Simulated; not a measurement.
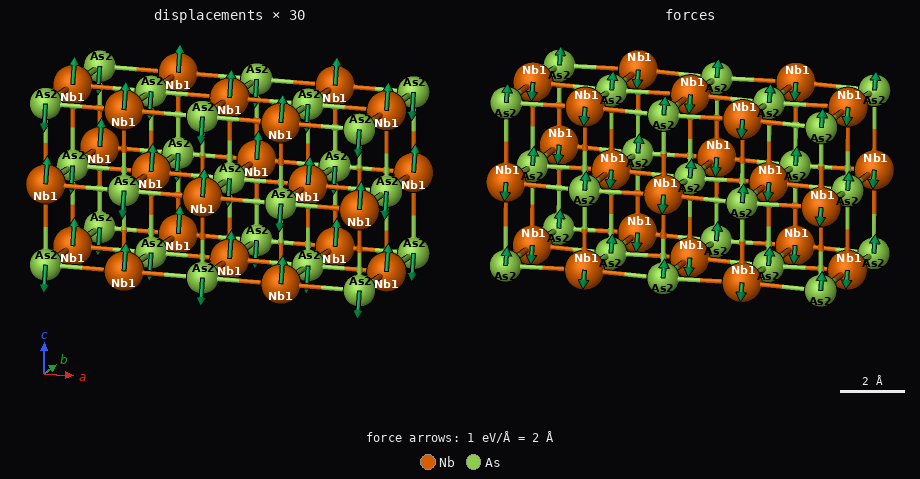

Left: a crystal of NbAs (built on the rocksalt type), with green arrows for the displacements applied to it (without the part that the change of the cell carries along). Right: the displaced structure with the computed forces. Besides, the cell is strained by +1.8 % roughly along [2 −1 2], +0.8 % along [2 −2 −3], −0.3 % roughly along [1 1 0] (volume +2.3 %). The picture is a ball-and-stick view of the conventional cell (4 times the calculation's cell), repeated 2 × 1 × 1 with one cell outlined, seen slightly off an axis. Lengths and directions refer to the drawn axes.

All numbers below come from an electronic-structure code, DFT r2SCAN, scalar-relativistic, plane waves, PAW. Settings: plane-wave cutoff 500 eV; k-point mesh 12 × 12 × 12; occupations gaussian; smearing width 0.05 eV; no spin polarisation.

Question: Where do the forces point?

Answer: Atoms are displaced by 0.03 Å relative to the cell: As2 0.03 Å along [0 −1 −3], Nb1 0.03 Å along [0 1 3]. No relaxation follows. Energy change: +9.9 meV per atom. The pressure goes from 0.0 to −3.0 GPa. The principal stresses (compression positive) are −2.0 GPa roughly along b, −3.1 GPa roughly along [3 0 −1], −3.8 GPa along [1 0 3]. The largest forces, 0.32 eV/Å, act on Nb1 and As2; on As2 it points along [0 1 3]. The forces point straight back along the displacements (cosine −1.00). Some distances before and after: As–Nb 2.629 → 2.603 to 2.722 Å. The space group (tolerance 0.01 Å) goes from Fm-3m (No. 225) to P1 (No. 1).

Timing: of two timed runs behind this (r2SCAN single point; inputs of 2 atoms), the shorter took 4.4 s of wall time and the longer 92 s, on 2 threads of Arm Neoverse V2. Launch command: `dft run input.yaml --threads 2 --pin off --max-ram 2662MiB --backend cpu --events-out ev --progress --plain --runs-dir out`. The hosts were shared with other jobs. The program was a development build.
